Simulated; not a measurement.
Au (P6_3/mmc, No. 194): the geometry relaxed with DFT PBE, scalar-relativistic, plane waves, PAW; the starting structure was generated, so it need not be a known form of this composition.

```
Au
1.0
     2.93153    0.00000    0.00000
    -1.46577    2.53878    0.00000
     0.00000    0.00000    9.66415
Au
4
Direct
  0.00000 0.00000 0.00000
  0.00000 0.00000 0.50000
  0.33333 0.66667 0.75000
  0.66667 0.33333 0.25000
```

Q: What will an integrated-DPC-like image along [100] show? Simulated as the projected potential of neutral atoms (B = 0.5 Å²) blurred by a 1.12 Å probe, the thin-sample limit of integrated differential phase contrast.

A: The columns repeat on a rectangular net of 2.54 × 9.66 Å (plane group p2mg). All columns are alike (Au). The shortest distance between visible columns is 2.54 Å in projection. Along the beam the structure repeats every 2.93 Å (by the cell; the image doesn't show it).

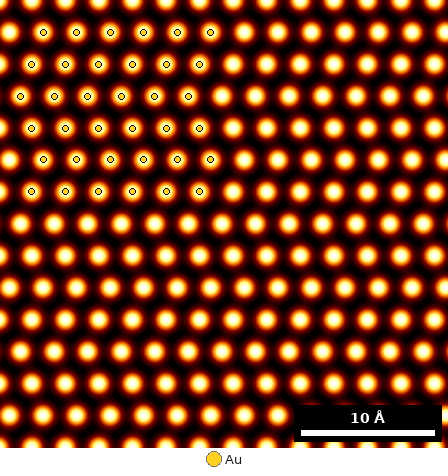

The simulated image, with the columns of the model marked in one corner.

Run time: the PBE cell relaxation behind this (4 atoms in its input) needed 44 s of wall time on one thread (processor not recorded). The program was a development build.
